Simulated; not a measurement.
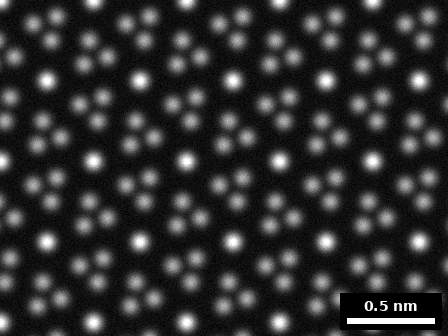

Z-contrast image of Si (Ia-3, No. 206) along [111]. Simulation: incoherent imaging, intensity Z^1.7 per atom, probe width 0.68 Å, thin sample. The display is stretched by a gamma of 0.65; percentages refer to the linear signal. Shot noise was added. Structure used: the input geometry of an electronic-structure calculation (not necessarily at equilibrium).

Describe what the image shows.

Answer. The columns repeat on a hexagonal net with a repeat of 5.36 Å (plane group p6). The brightest columns hold 2 Si per repeat; in falling brightness follow 1 Si (about 50 %). Brightness is counted from the darkest point of the image. The shortest distance between visible columns is 1.41 Å in projection (between Si columns). Along the beam the structure repeats every 5.69 Å.

Time and hardware: the run behind this (8 atoms in its input) took 3 s (wall time) on 2 threads (processor not recorded). The program was a development build.
